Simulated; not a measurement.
System: KInS2, space group R-3m, 4 atoms in the cell, hydrostatic strain −5.3%.

```
K In S
1.0
     1.84705    1.06640    6.90077
    -1.84705    1.06640    6.90077
     0.00000   -2.13279    6.90077
K In S
1 1 2
Cartesian
  1.8471 1.0664 6.9008
  0.0000 0.0000 10.3512
  0.0000 0.0000 4.8810
  0.0000 0.0000 15.8213
```

DFT, PBE, plane waves, PAW, no spin polarisation, 8×8×8 k mesh, 420 eV cutoff.

Predict the main features of the density of states.

There is a gap; over the k points computed it is 2.34 eV (indirect; the smallest direct gap is 2.76 eV). Within the window shown, the tallest peak of the filled states lies 0.7 eV under the valence-band top, at about 6.6 states per eV and cell.

The cell is at 13 GPa in this functional.

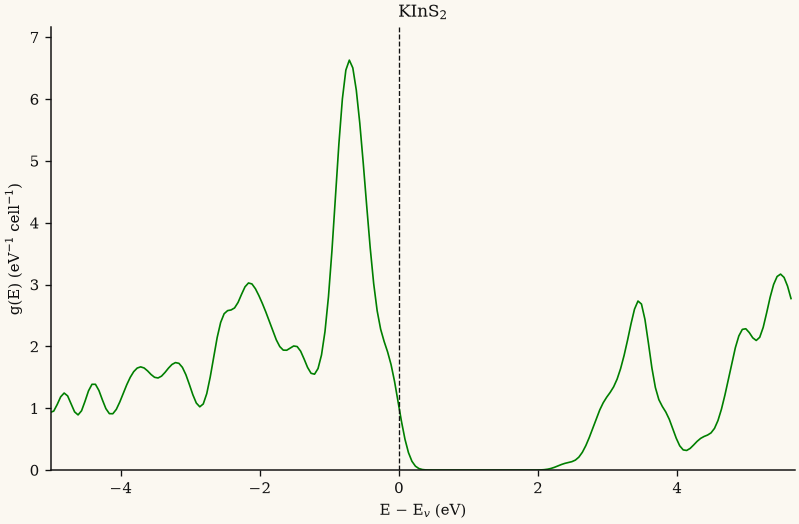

Density of states. Energies are counted from the top of the valence band. The curve is built from the levels of the k mesh with Gaussians 0.3 eV wide, which also blur the band edges.

Timing: the PBE single point behind this (4 atoms in its input) took 1.8 s (wall time) on 4 threads (processor not recorded). Command: `dft run input.yaml --threads 4 --pin off --max-ram 3686MiB --backend cpu --events-out ev --progress --plain --runs-dir out`. The program was a development build.
